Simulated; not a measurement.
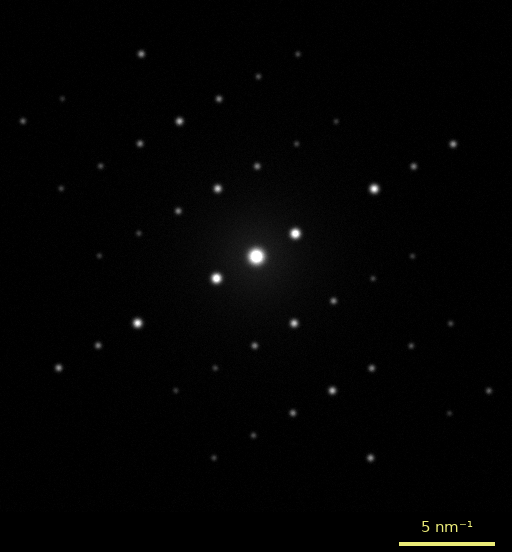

Kinematic zone-axis pattern, calculated for 200 keV electrons with B = 0.8 Å².

Phase: B, space group R-3m (No. 166), a = 4.899 Å, c = 12.544 Å (hexagonal axes). Structure: the end point of a relaxation at fixed volume with the program, DFT PBE, spin-orbit coupling, plane waves, PAW.

```
atom  site  symmetry       x       y       z
   B   18h        .m  0.7854  0.2146  0.2249
   B   18h        .m  0.1967  0.8033  0.0242
```

Question: Determine the zone axis from the geometry of the pattern.

Answer: The spots form a rectangular net whose two shortest vectors correspond to d = 4.18 Å and 2.45 Å, 90.0° apart. They index as 0 0 3 and 1 -2 0, so the zone axis is [210] (or an equivalent direction of <210>). The zone [122] gives nearly the same net, so geometry alone does not settle it; this pattern was computed for [210].

Question: Which reflections of this zone are missing, and why?

Answer: The lattice centring (R) removes all reflections that break −h + k + l = 3n; reflections such as 0 0 6, 1 -2 -12, 1 -2 12 are allowed by the space group alone, but for these atoms absent or too weak to see.

Question: List the strongest reflections.

Answer: Strongest reflections with d > 0.80 Å, one of each family (|F|² from tabulated Gaussian fits of the electron scattering factors, times a small damping for the curvature of the Ewald sphere):

```
   hkl  d (Å)  I (strongest = 100)
 0 0 3  4.181                  100
 0 0 9  1.394                   50
1 -2 0  2.450                   20
2 -4 0  1.225                   13
0 0 15  0.836                    7
3 -6 0  0.817                    6
```

Time and hardware: a run of the PBE fixed-volume relaxation with spin-orbit coupling behind this (12 atoms in its input) took 24 s on 8 threads (processor not recorded). The program was a development build.
